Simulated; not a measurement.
**Geometry relaxation of LaSe**

- system: LaSe (2 atoms in the cell)
- method: DFT, PBEsol, plane waves, PAW, no spin polarisation

The structure was built on a prototype by a generator; it need not be a known phase.

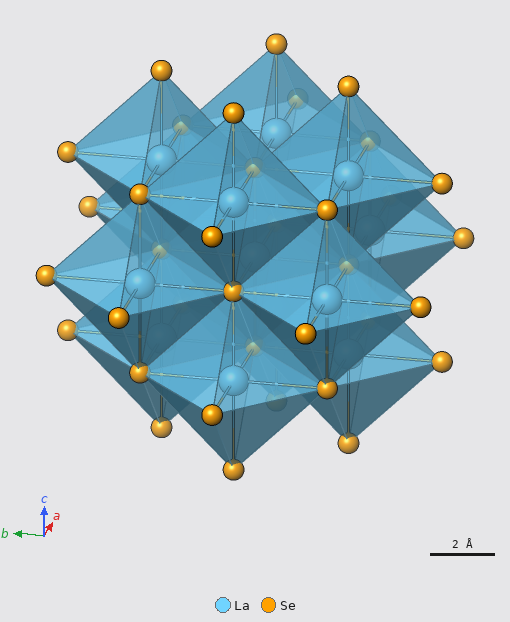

*The starting structure (polyhedral view of the cell 4 times as large as that of the calculation, set on its symmetry axes, seen at an oblique angle; polyhedra are completed across the faces of the cell). An atom can appear more than once, as a periodic image.*

Results in brief

| quantity | value |
| --- | --- |
| outcome | converged |
| space group (tolerance 0.01 Å) | Fm-3m (225) |
| electrons treated | 27 |
| free energy | −11589.5372 eV |
| Fermi energy | 12.317 eV |
| gap on the k-point mesh | none (metallic) |
| pressure | 0.00 GPa |
| final volume | 54.53 Å³ |
| largest force (length of the vector) at the end | under 0.001 eV/Å |
| final cell | a = 4.256 Å, b = 4.256 Å, c = 4.256 Å, α = 60.00°, β = 60.00°, γ = 60.00° |
| hardware | 8 threads of Intel Xeon @ 2.50GHz (Skylake/Cascade Lake), 32 GiB of memory available, shared host |
| wall time | 2.9 s (CPU time 16 s) |
| peak memory | 0.53 GiB |

Remarks

Settings chosen away from the usual ones: hamiltonian.xc set to pbesol (from pbe).

Input
```yaml
crystal:
  lattice:
    - [0.0, 3.03404667, 3.03404667]
    - [3.03404667, 0.0, 3.03404667]
    - [3.03404667, 3.03404667, 0.0]
  atoms:
    - { symbol: La, position: [0.5, 0.5, 0.5] }
    - { symbol: Se, position: [0.0, 0.0, 0.0] }
basis:
  ecutwfc: 420
kpoints:
  mp_grid: { grid: [10, 10, 10] }
hamiltonian:
  xc: pbesol
scf:
  occupations: { method: gaussian, width: 0.05 }
output:
  forces: true
  eigenvalues: true
  stress: true
relax:
  adjacent_minimum: "off"
  f_tol: 0.005
  max_steps: 80
  cell: { stress_tol: 0.05 }
```

Launch command:
```bash
dft run input.yaml --threads 8 --pin off --max-ram 14336MiB --backend cpu --events-out ev --progress --plain --runs-dir out
```

What the program printed
```
Engine: dft, x86_64-unknown-linux-gnu
Pseudopotentials: kind: paw
Pseudopotential: La, paw, valence charge 11, recommended cutoff 420 eV (normal), La.paw
Pseudopotential: Se, paw, valence charge 16, recommended cutoff 420 eV (normal), Se.paw
Functional definition: PBEsol
  exchange = pbesol_x
  correlation = pbesol_c
Crystal: 2 atoms, lattice volume = 55.859 Å³
Basis set: ecut = 420 eV, 1067 PW (Γ), exchange–correlation on 60×60×60 points (8 copies of the dense FFT grid, shifted against one another)
Bands: 18, of which v1, the nominal top of the filled ones, is band 14 counted from 1 (13 counted from 0)
Symmetry: 48 space group operations
Space group: Fm-3m (ITA 225), of the structure as read, at distance tolerance 3.8e-5 Å
k-points: 47 of 1000
Non-local potential: La, projectors of the file, l = 0: 3, l = 1: 2, l = 2: 2, l = 3: 3
Non-local potential: Se, projectors of the file, l = 0: 2, l = 1: 2, l = 2: 3, l = 3: 1
PAW form: soft (Blöchl's): semilocal exchange-correlation on the pseudo side does not see the compensation charge
PAW frozen core: La, regenerated for the run's functional, and the local potential with it (the file was generated under x = pbe(κ = 0.804, μ = 0.2195149727645171), c = pbe(β = 0.06672455060314922))
PAW frozen core: Se, regenerated for the run's functional, and the local potential with it (the file was generated under x = pbe(κ = 0.804, μ = 0.2195149727645171), c = pbe(β = 0.06672455060314922))
PAW one-centre angular grid: La, 590 points (default); XC on 64 Gauss nodes
PAW one-centre angular grid: Se, 590 points (default); XC on 64 Gauss nodes
Initial density: superposition of atomic densities (neutral atoms: chi_scale 0, normalization atom), corrected by the library's trained network
Initial wavefunctions: pseudopotential atomic-orbital guess
Functional: x = pbesol(κ = 0.804, μ = 0.12345679012345678), c = pbesol(β = 0.046)
SCF iter   1: F=—  HF=-11589.531745 eV  |F-HF|=—  |Δ(HF+E_count)|=         —  Δρ=2.30e-3  dr2=4.28e-3  ethr=1.77e-3  ⟨swp⟩=4.0  Hψ=3394  notcnv=0
preconditioner: auto → none  [insulator: Δε(μ)=0.065 eV  Ē_g=11.546 eV  σ=0.050 eV  W_gap=0.54  n_scr=14 (ndim 8)  ℏωp=19.2 eV  f_vac=0.000  D(μ)=0.80/eV (n_scr^D=0)  ε∞_Penn≈3.8]
SCF iter   2: F=—  HF=-11589.529669 eV  |F-HF|=—  |Δ(HF+E_count)|=   2.08e-3  Δρ=8.67e-4  dr2=2.33e-4  ethr=1.59e-5  ⟨swp⟩=2.8  Hψ=2014  notcnv=0  defer=15
SCF iter   3: F=—  HF=-11589.529687 eV  |F-HF|=—  |Δ(HF+E_count)|=   1.87e-5  Δρ=4.37e-4  dr2=6.84e-5  ethr=8.61e-7  ⟨swp⟩=2.9  Hψ=1467  notcnv=0  defer=15
SCF iter   4: F=—  HF=-11589.529692 eV  |F-HF|=—  |Δ(HF+E_count)|=   4.46e-6  Δρ=1.72e-4  dr2=1.06e-5  ethr=2.53e-7  ⟨swp⟩=2.0  Hψ=1048  notcnv=0  defer=15
iter 5 did not close the SCF: its close was put off for the readings that it lacked (scf_convergence_deferred on its scf_iter line)
SCF iter   5: F=-11589.529693 eV  HF=-11589.529693 eV  |F-HF|=1.71e-8  |Δ(HF+E_count)|=   8.57e-7  Δρ=1.18e-5  dr2=3.22e-8  ethr=3.92e-8  ⟨swp⟩=2.4  Hψ=1116  notcnv=0  defer=15
SCF iter   6: F=-11589.529693 eV  HF=-11589.529693 eV  |F-HF|=9.60e-10  |Δ(HF+E_count)|=   1.43e-8  Δρ=2.95e-6  dr2=2.32e-9  ethr=1.19e-10  ⟨swp⟩=3.9  Hψ=3374  notcnv=0
SCF 1 converged in 6 iterations: F = -11589.529693 eV  dr2 = 2.32e-9
  greatest PAW one-centre occupation: 1.000 electrons in one spin orbital (limit 2), on the Se atom at site 1 (counted from 0), in its partial waves of l = 2
relax step   1: F+E_penalty+E_count = -11589.52969274 eV  Δ(F+E_penalty+E_count) = +0.000e0 eV  max|allowed force component| = 8.398e-30 eV/Å  Δτ_max = 0.0000 Å  P = -1.761 GPa  Ω = 55.859 Å³  (6 SCF iters, dr2 threshold 1.00e-7 eV, accepted)
Crystal: 2 atoms, lattice volume = 53.143 Å³
Basis set: ecut = 420 eV, 1037 PW (Γ), exchange–correlation on 60×60×60 points (8 copies of the dense FFT grid, shifted against one another)
Initial density: handed on by an earlier stage of this run
Initial wavefunctions: those handed on with the density
iter 1 solved again at ethr=1.63e-5 eV; its pass at ethr=3.10e-3 eV (dr2=4.41e-3 eV) is discarded
SCF iter   1: F=—  HF=-11589.530019 eV  |F-HF|=—  |Δ(HF+E_count)|=         —  Δρ=2.12e-3  dr2=4.45e-3  ethr=1.63e-5  ⟨swp⟩=1.9  Hψ=6124  notcnv=0
preconditioner: auto → none  [insulator: Δε(μ)=0.068 eV  Ē_g=11.625 eV  σ=0.050 eV  W_gap=0.60  n_scr=14 (ndim 8)  ℏωp=19.7 eV  f_vac=0.000  D(μ)=0.79/eV (n_scr^D=0)  ε∞_Penn≈3.9]
SCF iter   2: F=—  HF=-11589.528674 eV  |F-HF|=—  |Δ(HF+E_count)|=   1.35e-3  Δρ=1.14e-3  dr2=7.82e-4  ethr=1.63e-5  ⟨swp⟩=2.1  Hψ=1282  notcnv=0
SCF iter   3: F=—  HF=-11589.528417 eV  |F-HF|=—  |Δ(HF+E_count)|=   2.56e-4  Δρ=4.20e-4  dr2=7.29e-5  ethr=2.90e-6  ⟨swp⟩=2.9  Hψ=1660  notcnv=0
SCF iter   4: F=—  HF=-11589.528386 eV  |F-HF|=—  |Δ(HF+E_count)|=   3.14e-5  Δρ=8.67e-5  dr2=2.64e-6  ethr=2.70e-7  ⟨swp⟩=2.3  Hψ=1141  notcnv=0
SCF iter   5: F=-11589.528385 eV  HF=-11589.528385 eV  |F-HF|=1.02e-8  |Δ(HF+E_count)|=   4.86e-7  Δρ=7.12e-6  dr2=1.11e-8  ethr=7.41e-10  ⟨swp⟩=3.7  Hψ=3681  notcnv=0
SCF 2 converged in 5 iterations: F = -11589.528385 eV  dr2 = 1.11e-8
relax step   2: F+E_penalty+E_count = -11589.52838535 eV  Δ(F+E_penalty+E_count) = +1.307e-3 eV  max|allowed force component| = 4.667e-30 eV/Å  Δτ_max = 0.0000 Å  P = +2.110 GPa  Ω = 53.143 Å³  energy of the carried Pulay correction = +1.350e-4 eV  (5 SCF iters, dr2 threshold 2.00e-7 eV, rejected (line search))
Crystal: 2 atoms, lattice volume = 54.590 Å³
iter 1 solved again at ethr=5.01e-6 eV; its pass at ethr=3.10e-3 eV (dr2=1.35e-3 eV) is discarded
SCF iter   1: F=—  HF=-11589.537711 eV  |F-HF|=—  |Δ(HF+E_count)|=         —  Δρ=1.15e-3  dr2=1.36e-3  ethr=5.01e-6  ⟨swp⟩=1.2  Hψ=6072  notcnv=0
preconditioner: auto → none  [insulator: Δε(μ)=0.070 eV  Ē_g=11.604 eV  σ=0.050 eV  W_gap=0.56  n_scr=14 (ndim 8)  ℏωp=19.5 eV  f_vac=0.000  D(μ)=0.75/eV (n_scr^D=0)  ε∞_Penn≈3.8]
SCF iter   2: F=—  HF=-11589.537307 eV  |F-HF|=—  |Δ(HF+E_count)|=   4.04e-4  Δρ=6.36e-4  dr2=2.56e-4  ethr=5.01e-6  ⟨swp⟩=2.0  Hψ=1269  notcnv=0
SCF iter   3: F=—  HF=-11589.537225 eV  |F-HF|=—  |Δ(HF+E_count)|=   8.18e-5  Δρ=2.27e-4  dr2=2.28e-5  ethr=9.50e-7  ⟨swp⟩=2.4  Hψ=1431  notcnv=0
SCF iter   4: F=—  HF=-11589.537213 eV  |F-HF|=—  |Δ(HF+E_count)|=   1.26e-5  Δρ=5.19e-5  dr2=9.88e-7  ethr=8.44e-8  ⟨swp⟩=2.2  Hψ=1126  notcnv=0
SCF iter   5: F=—  HF=-11589.537213 eV  |F-HF|=—  |Δ(HF+E_count)|=   5.23e-7  Δρ=4.49e-6  dr2=6.51e-9  ethr=3.66e-9  ⟨swp⟩=2.6  Hψ=1405  notcnv=0
SCF iter   6: F=—  HF=-11589.537213 eV  |F-HF|=—  |Δ(HF+E_count)|=   2.02e-9  Δρ=1.46e-6  dr2=3.91e-10  ethr=2.41e-11  ⟨swp⟩=2.0  Hψ=1485  notcnv=0
SCF iter   7: F=-11589.537213 eV  HF=-11589.537213 eV  |F-HF|=3.64e-12  |Δ(HF+E_count)|=  3.69e-10  Δρ=1.02e-7  dr2=3.51e-12  ethr=1.00e-12  ⟨swp⟩=5.0  Hψ=4580  notcnv=0
SCF 3 converged in 7 iterations: F = -11589.537213 eV  dr2 = 3.51e-12
relax step   3: F+E_penalty+E_count = -11589.53721331 eV  Δ(F+E_penalty+E_count) = -7.521e-3 eV  max|allowed force component| = 4.569e-30 eV/Å  Δτ_max = 0.0000 Å  P = -0.085 GPa  Ω = 54.590 Å³  energy of the carried Pulay correction = +6.229e-5 eV  (7 SCF iters, accepted)
Crystal: 2 atoms, lattice volume = 54.527 Å³
iter 1 solved again at ethr=8.89e-9 eV; its pass at ethr=3.10e-3 eV (dr2=2.40e-6 eV) is discarded
SCF iter   1: F=—  HF=-11589.537237 eV  |F-HF|=—  |Δ(HF+E_count)|=         —  Δρ=4.93e-5  dr2=2.50e-6  ethr=8.89e-9  ⟨swp⟩=2.0  Hψ=5904  notcnv=0
preconditioner: auto → none  [insulator: Δε(μ)=0.069 eV  Ē_g=11.591 eV  σ=0.050 eV  W_gap=0.57  n_scr=14 (ndim 8)  ℏωp=19.5 eV  f_vac=0.000  D(μ)=0.77/eV (n_scr^D=0)  ε∞_Penn≈3.8]
SCF iter   2: F=—  HF=-11589.537232 eV  |F-HF|=—  |Δ(HF+E_count)|=   4.74e-6  Δρ=2.70e-5  dr2=4.60e-7  ethr=8.89e-9  ⟨swp⟩=2.0  Hψ=1063  notcnv=0
SCF iter   3: F=—  HF=-11589.537232 eV  |F-HF|=—  |Δ(HF+E_count)|=   1.45e-7  Δρ=9.73e-6  dr2=4.06e-8  ethr=1.70e-9  ⟨swp⟩=2.5  Hψ=1277  notcnv=0
SCF iter   4: F=-11589.537232 eV  HF=-11589.537232 eV  |F-HF|=3.06e-10  |Δ(HF+E_count)|=   1.42e-8  Δρ=1.92e-6  dr2=1.33e-9  ethr=6.66e-11  ⟨swp⟩=4.4  Hψ=3092  notcnv=0
SCF 4 converged in 4 iterations: F = -11589.537232 eV  dr2 = 1.33e-9
relax step   4: F+E_penalty+E_count = -11589.53723230 eV  Δ(F+E_penalty+E_count) = -1.899e-5 eV  max|allowed force component| = 2.534e-29 eV/Å  Δτ_max = 0.0000 Å  P = +0.004 GPa  Ω = 54.527 Å³  energy of the carried Pulay correction = +6.540e-5 eV  (4 SCF iters, dr2 threshold 1.80e-8 eV, accepted)
Initial wavefunctions: pseudopotential atomic-orbital guess (no wavefunctions were taken with the density)
iter 1 solved again at ethr=4.60e-8 eV; its pass at ethr=3.10e-3 eV (dr2=1.24e-5 eV) is discarded
SCF iter   1: F=—  HF=-11589.537172 eV  |F-HF|=—  |Δ(HF+E_count)|=         —  Δρ=9.81e-6  dr2=9.03e-9  ethr=4.60e-8  ⟨swp⟩=3.0  Hψ=6140  notcnv=0
preconditioner: auto → none  [insulator: Δε(μ)=0.069 eV  Ē_g=11.592 eV  σ=0.050 eV  W_gap=0.57  n_scr=14 (ndim 8)  ℏωp=19.5 eV  f_vac=0.000  D(μ)=0.77/eV (n_scr^D=0)  ε∞_Penn≈3.8]
SCF iter   2: F=—  HF=-11589.537167 eV  |F-HF|=—  |Δ(HF+E_count)|=   4.62e-6  Δρ=5.35e-6  dr2=4.23e-9  ethr=3.34e-11  ⟨swp⟩=2.9  Hψ=1653  notcnv=0
SCF iter   3: F=—  HF=-11589.537167 eV  |F-HF|=—  |Δ(HF+E_count)|=   4.39e-9  Δρ=1.88e-6  dr2=1.31e-9  ethr=1.57e-11  ⟨swp⟩=2.0  Hψ=1058  notcnv=0
SCF iter   4: F=—  HF=-11589.537167 eV  |F-HF|=—  |Δ(HF+E_count)|=  6.55e-11  Δρ=6.78e-7  dr2=1.13e-10  ethr=4.86e-12  ⟨swp⟩=3.0  Hψ=1489  notcnv=0
SCF iter   5: F=-11589.537167 eV  HF=-11589.537167 eV  |F-HF|=0.00e0  |Δ(HF+E_count)|=  5.28e-11  Δρ=9.26e-8  dr2=1.05e-12  ethr=1.00e-12  ⟨swp⟩=4.9  Hψ=3967  notcnv=0
SCF 5 converged in 5 iterations: F = -11589.537167 eV  dr2 = 1.05e-12
relax step   5: F+E_penalty+E_count = -11589.53716695 eV  Δ(F+E_penalty+E_count) = +6.535e-5 eV  max|allowed force component| = 1.683e-29 eV/Å  Δτ_max = 0.0000 Å  P = +0.004 GPa  Ω = 54.527 Å³  stress off target by 3.91e-3 GPa  SCF on the basis re-selected at this cell (its energy is not comparable with the rows above)  (5 SCF iters)
```

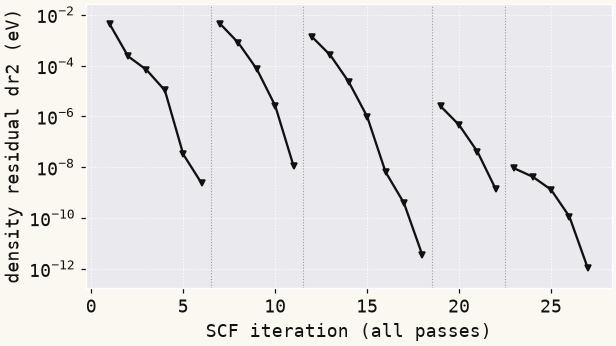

*Convergence of the self-consistent field: density residual dr2 against the SCF iteration. The dotted lines part the SCF passes of the relaxation: geometry steps, rejected trials and re-solves on a re-selected basis.*

The 5 passes take 4 to 7 iterations each, 27 in all.

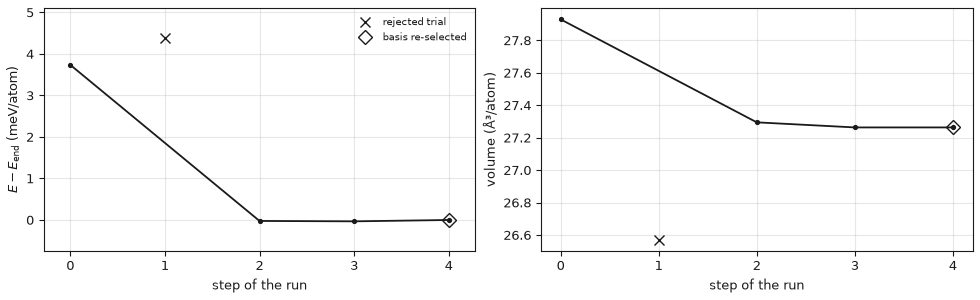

*Progress of the relaxation, step by step (the first geometry is step 0 here and step 1 in the log).*

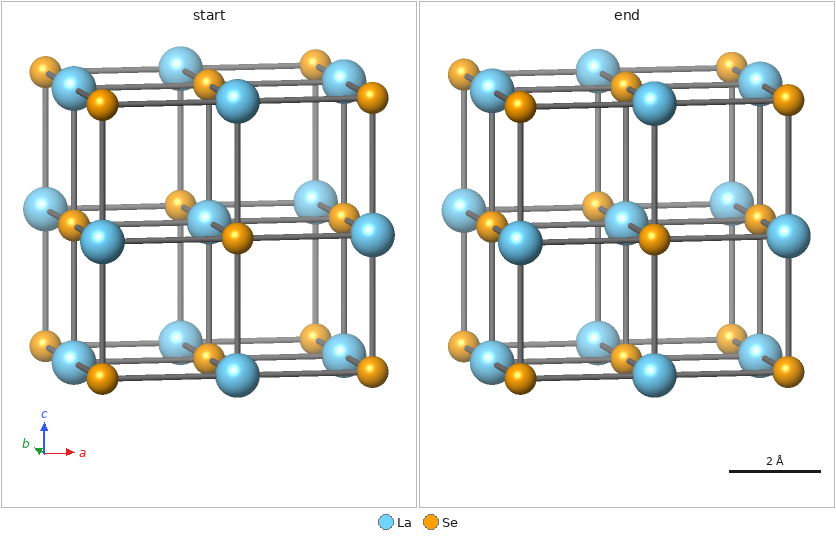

*Before (left) and after (right) the relaxation, at one scale (ball-and-stick view of the cell 4 times as large as that of the calculation, set on its symmetry axes, seen slightly off an axis).*

The energy falls by 3.8 meV per atom in 3 geometry steps. All forces vanish by symmetry, so only the cell relaxes. Pressure: −1.76 GPa at the start and 0.00 GPa at the end. The line search rejected the trial step at point 1 (counted from 0) and went back. No atom moves by more than 0.005 Å relative to the cell. Cell: a = b = c 6.068 → 6.019 Å (−0.8 %). Volume −2.4 %. Among the contacts that change: La1–Se2 3.034 → 3.010 Å. The space group stays Fm-3m (No. 225). A last SCF at the same geometry on a re-selected plane-wave basis shifts the energy by +0.0 meV per atom. (Atoms are counted from 1 in the order of the input.)

```
basis re-selected at this cell: Δ(F+E_penalty+E_count) = +6.535e-5 eV, ΔP = +0.000 GPa vs the last step (what re-selecting the basis moved, of the pressure what is left beyond the Pulay correction that the steps carried, after the strain that the cell walked since its last selection, with what the two solves' SCF thresholds leave and, on support functions, any second-order correction that the steps lacked; it is no measure of the basis error at this ecutwfc). This SCF's stress stands 3.91e-3 GPa from its target on what of the cell is left free (relax.cell.stress_tol is 5.00e-2 GPa) and its largest allowed force component is 1.68e-29 eV/Å (relax.f_tol is 5.00e-3 eV/Å): within both
SCF converged after 5 iterations
Free energy (F): -11589.537167 eV
Harris-Foulkes:  -11589.537167 eV  (|F-HF|=0.00e0)
Internal energy: -11589.536210 eV  (E = F + TS)
E sigma→0 (E₀):  -11589.536688 eV
Entropy (-TS):   -0.000957 eV (-0.478 meV/atom)
Fermi energy:    12.317315 eV
--- Per-component energies (eV) ---
  E_band       = -373.080462
  E_kinetic    = 313.147744
  E_local      = -2788.368521  (includes V_loc(G=0)·N_el)
  E_nonlocal   = -494.859379
  E_hartree    = 1346.032951
  E_xc         = -243.146579
  E_vxc        = -247.339991  (∫ρ·V_xc dr)
  E_paw        = -7197.280915  (= ΣΔE_a)
  E_vpaw       = 152.274376  (= ΣTr[D̂ρ^β])
  E_aug_tail   = -0.000607  (compensation charges beyond the density's cutoff)
  E_ewald      = -2526.238865
  E_core_change = 1.177960  (= ΣΔE_core)
  E_smearing   = -0.000957  (= −TS)
  E_closure    = 0.000000  (closes the sum)
  Σ components = -11589.537167   (vs F -11589.537167, Δ=0.00e0)
--- Forces (eV/Å), atoms counted from 1 ---
  atom   1  La     0.00000000     0.00000000     0.00000000
  atom   2  Se    -0.00000000     0.00000000    -0.00000000
  max |Σ_I F_I| component: 2.52e-29 eV/Å
--- Stress (GPa, compression-positive) ---
        0.003913      -0.000000      -0.000000
       -0.000000       0.003913      -0.000000
       -0.000000      -0.000000       0.003913
  P = ⅓ Tr σ = 0.0039 GPa (0.039 kbar)
--- Band table (eV; the first three rows and the last of 47) ---
  k-point 0: bands = ["-36.1807", "-36.1807", "-36.1709", "-36.1709", "-36.1709", "-20.8318", "-4.4025", "-4.4025", "-4.4025", "-1.8567", "9.3940", "9.3940", "9.3940", "12.4071", "12.4071", "12.4071", "13.3390", "13.3390"]
  k-point 1: bands = ["-36.1807", "-36.1807", "-36.1709", "-36.1709", "-36.1709", "-20.8264", "-4.5462", "-4.4062", "-4.4062", "-1.6827", "8.9795", "9.1628", "9.1628", "12.3756", "12.5469", "12.5469", "13.5605", "13.5605"]
  k-point 2: bands = ["-36.1807", "-36.1807", "-36.1709", "-36.1709", "-36.1709", "-20.8123", "-4.8608", "-4.4157", "-4.4157", "-1.2852", "8.1518", "8.6808", "8.6808", "12.4078", "12.9080", "12.9080", "13.8402", "13.8402"]
  k-point 46: bands = ["-36.1808", "-36.1807", "-36.1709", "-36.1709", "-36.1708", "-20.7567", "-4.8513", "-4.8145", "-4.7464", "-1.2382", "7.8991", "8.6066", "8.6970", "12.1812", "13.2537", "13.8786", "13.9134", "13.9564"]
--- Relaxed structure (4 steps of the walk, 3 accepted, 1 SCFs on fresh bases) ---
  F+E_penalty+E_count = -11589.53716695 eV   max|allowed force component| = 1.683e-29 eV/Å   (the final SCF, on the basis selected at the relaxed cell)
  cell:  # Å, volume = 54.5271 Å³
    - [2.2929174148030153e-33, 3.009730089234869, 3.009730089234869]
    - [3.009730089234869, -1.2228892878949414e-33, 3.009730089234869]
    - [3.009730089234869, 3.009730089234869, 1.0700281269080738e-33]
  atoms:
    - { symbol: La, position: [0.49999999999999994, 0.49999999999999994, 0.49999999999999994] }
    - { symbol: Se, position: [1.469616244792242e-47, -1.3869268397144176e-47, -2.3416136074311167e-47] }
```

Trajectory as extended XYZ (Å, eV, eV/Å), 5 frames, from step=1 to step=5
```
2
Lattice="0.0000 3.0340 3.0340 3.0340 0.0000 3.0340 3.0340 3.0340 0.0000" Properties=species:S:1:pos:R:3:forces:R:3 step=1 energy=-11589.52969 pressure_GPa=-1.76
La    3.0340    3.0340    3.0340    0.0000   0.0000   0.0000
Se    0.0000    0.0000    0.0000    0.0000   0.0000   0.0000
2
Lattice="0.0000 2.9840 2.9840 2.9840 0.0000 2.9840 2.9840 2.9840 0.0000" Properties=species:S:1:pos:R:3:forces:R:3 step=2 energy=-11589.52838 pressure_GPa=2.11 accepted=F
La    2.9840    2.9840    2.9840    0.0000   0.0000   0.0000
Se    0.0000    0.0000    0.0000    0.0000   0.0000   0.0000
2
Lattice="0.0000 3.0109 3.0109 3.0109 0.0000 3.0109 3.0109 3.0109 0.0000" Properties=species:S:1:pos:R:3:forces:R:3 step=3 energy=-11589.53721 pressure_GPa=-0.08
La    3.0109    3.0109    3.0109    0.0000   0.0000   0.0000
Se    0.0000    0.0000    0.0000    0.0000   0.0000   0.0000
2
Lattice="0.0000 3.0097 3.0097 3.0097 0.0000 3.0097 3.0097 3.0097 0.0000" Properties=species:S:1:pos:R:3:forces:R:3 step=4 energy=-11589.53723 pressure_GPa=0.00
La    3.0097    3.0097    3.0097    0.0000   0.0000   0.0000
Se    0.0000    0.0000    0.0000    0.0000   0.0000   0.0000
2
Lattice="0.0000 3.0097 3.0097 3.0097 0.0000 3.0097 3.0097 3.0097 0.0000" Properties=species:S:1:pos:R:3:forces:R:3 step=5 energy=-11589.53717 pressure_GPa=0.00
La    3.0097    3.0097    3.0097    0.0000   0.0000   0.0000
Se    0.0000    0.0000    0.0000    0.0000   0.0000   0.0000
```
